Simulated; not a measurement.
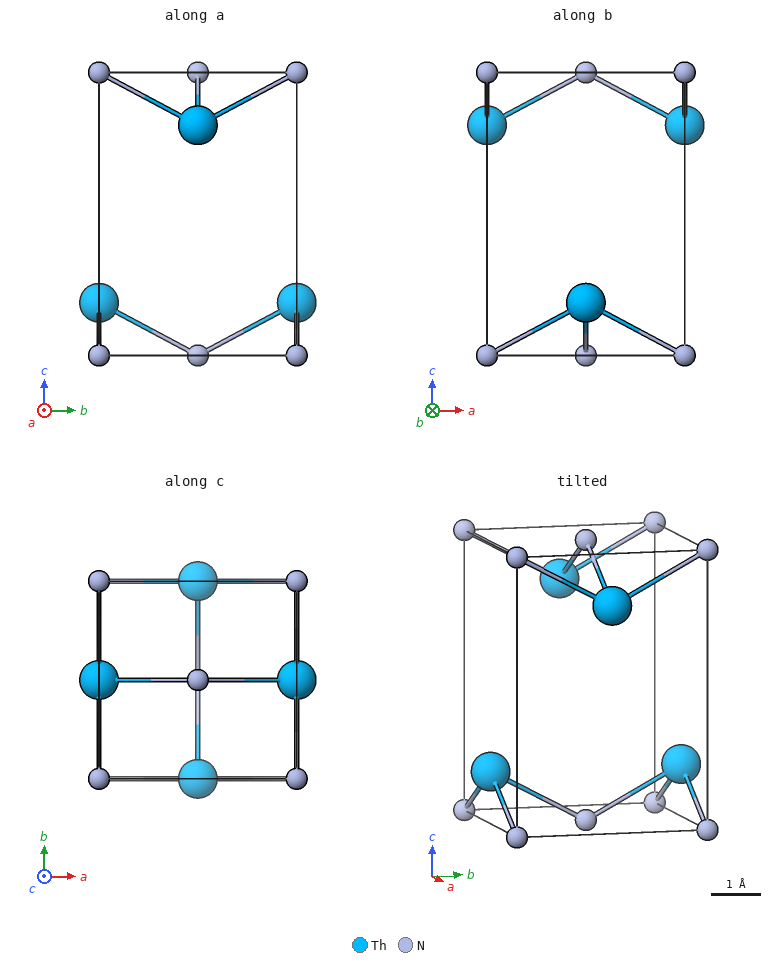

An orthographic ball-and-stick view of the structure, along the a axis, along the b axis, along the c axis and slightly off an axis. Atoms at the boundary of the conventional unit cell (the box) are drawn once for each face, edge or corner they touch.

Lattice parameters: a = 4.114 Å, b = 4.114 Å, c = 5.889 Å, α = 90.00°, β = 90.00°, γ = 90.00°. Put a along x and b in the xy plane.

### Write down what is shown as a POSCAR file, with free fractional coordinates to two decimals.

```
Th N
1.0
     4.114    0.000    0.000
     0.000    4.114    0.000
     0.000    0.000    5.889
Th N
2 2
Direct
  0.50 0.00 0.19
  0.00 0.50 0.81
  0.00 0.00 0.00
  0.50 0.50 0.00
```

The starting point was a structure type filled with these elements by a generator (whether the compound takes this form wasn't checked). It was relaxed at fixed volume with DFT PBEsol, scalar-relativistic, plane waves, PAW.

Cost: a run of the PBEsol fixed-volume relaxation behind this (4 atoms in its input) took 17 s on 4 threads of Arm Neoverse V1. The command was `dft run input.yaml --threads 4 --pin off --max-ram 4096MiB --backend cpu --events-out ev --progress --plain --runs-dir out`. The host was shared, and the program was a development build.
